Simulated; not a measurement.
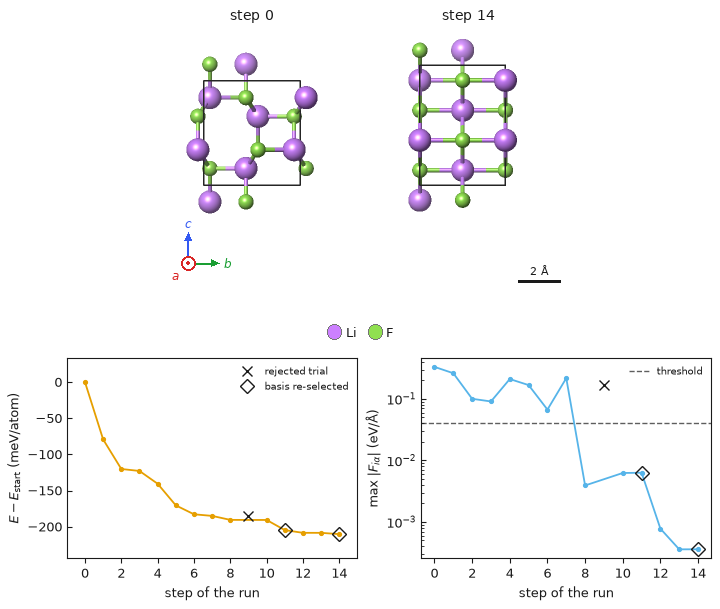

First and last geometry of a relaxation of a crystal of LiF (a generated structure, set up in P2_12_12_1) (coarse preliminary run), with the history of the run. A ball-and-stick model of the cell of the calculation, seen along the a axis.

Computed with an electronic-structure code, DFT PBE, scalar-relativistic, plane waves, PAW. (plane-wave cutoff 420 eV; k-point mesh 6 × 4 × 4; occupations gaussian; smearing width 0.1 eV; no spin polarisation; cell and atoms relaxed; force threshold 0.04 eV/Å; at most 70 steps)

> What do the curves and the structures tell?

It converged. The largest moves relative to the cell, 0.46 Å, are those of Li and F atoms. Largest moves by element: Li 0.46 Å, F 0.46 Å. The volume changes by +8.0 %, with a 2.715 → 2.869 Å (+5.7 %), b 4.601 → 4.090 Å (−11.1 %), c 4.981 → 5.729 Å (+15.0 %). Among the contacts that change: F–Li 2.943 → 2.045 Å, F–Li 2.546 → 2.027 Å, F–Li 1.724 → 2.027 Å, F–Li 1.755 → 2.027 Å. New near contacts form: F–Li (2.55 → 2.03 Å), F–Li (2.94 → 2.05 Å). Among the angles between lasting bonds that change: Li–F–Li 143.1° → 180.0°, F–Li–F 143.1° → 180.0°, F–Li–F 125.6° → 90.0°. The space group (tolerance 0.01 Å) goes from P2_12_12_1 (No. 19) to I4/mmm (No. 139). Over 11 accepted moves (14 points after the start) the energy falls by 210 meV per atom. Largest force component: 0.33 eV/Å at the start, 0.00036 eV/Å at the end. The pressure goes from 24.02 to 0.10 GPa. The line search rejected the trial step at point 9 of the run, counted from 0. The SCF was repeated twice at an unchanged geometry on a basis and grid sized afresh for the cell, which shifted the energy by 14.0 meV per atom at most.

```csv
step,"E − E(0), meV/atom","largest force component, eV/Å","pressure, GPa","volume, Å³/atom",note
0,0.00,0.3319,24.02,7.778,
1,-79.34,0.2617,13.23,8.421,
2,-120.21,0.1005,1.13,9.316,
3,-122.93,0.0909,-0.14,9.411,
4,-140.62,0.2105,-3.08,9.400,
5,-170.52,0.1678,-0.26,8.765,
6,-182.85,0.0671,0.03,8.390,
7,-185.08,0.2174,2.10,8.032,
8,-190.60,0.0039,-0.20,8.180,
9,-185.40,0.1659,0.69,8.238,rejected
10,-190.70,0.0063,0.18,8.158,
11,-204.75,0.0063,2.56,8.158,"same geometry, new basis"
12,-208.50,0.0008,0.97,8.296,
13,-208.52,0.0004,-0.06,8.403,
14,-210.31,0.0004,0.10,8.403,"same geometry, new basis"
```

Time and hardware: the PBE cell relaxation behind this (8 atoms in its input) took 93 s (wall time) on one thread of Arm Neoverse V1, with a peak memory of 0.31 GiB. Command: `dft run input.yaml --threads 1 --pin off --max-ram 2560MiB --backend cpu --events-out ev --progress --plain --runs-dir out`. The host was shared with other jobs. The program was a development build.
